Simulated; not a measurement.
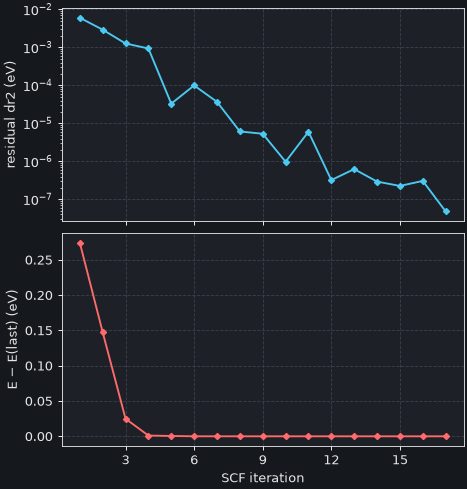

The plot shows the SCF iterations of a calculation: density residual dr2, Harris–Foulkes energy less its last value. The run starts from the density of an earlier run. dr2 is the charge part; the magnetisation has a residual of its own.

System: TiMn₂O₄ (Fd-3m, 14 atoms in the cell).
Method: DFT, PAW plane waves, PBE+U; cutoff 420 eV, 5×5×5 k-mesh, Fermi–Dirac smearing of 0.1 eV, collinear spins, U = 2 eV on O p and 2.49 eV on Ti d.

### Was self-consistency reached?

Converged, in 17 iterations. The residual falls unevenly and jumps up by a factor of two or more twice on the way down. The program keeps the magnetisation out of the quasi-Newton mixer until iteration 7 and then restarts the mixer with it. From the first spectrum the program read the system as a metal and chose the Kerker preconditioner.

### What is the residual at the start and at the end?

It starts near 6 × 10⁻³ and ends near 5 × 10⁻⁸ eV.

The run behind this (14 atoms in its input) took 2.7 min on 2 threads (processor not recorded). The program was a development build.
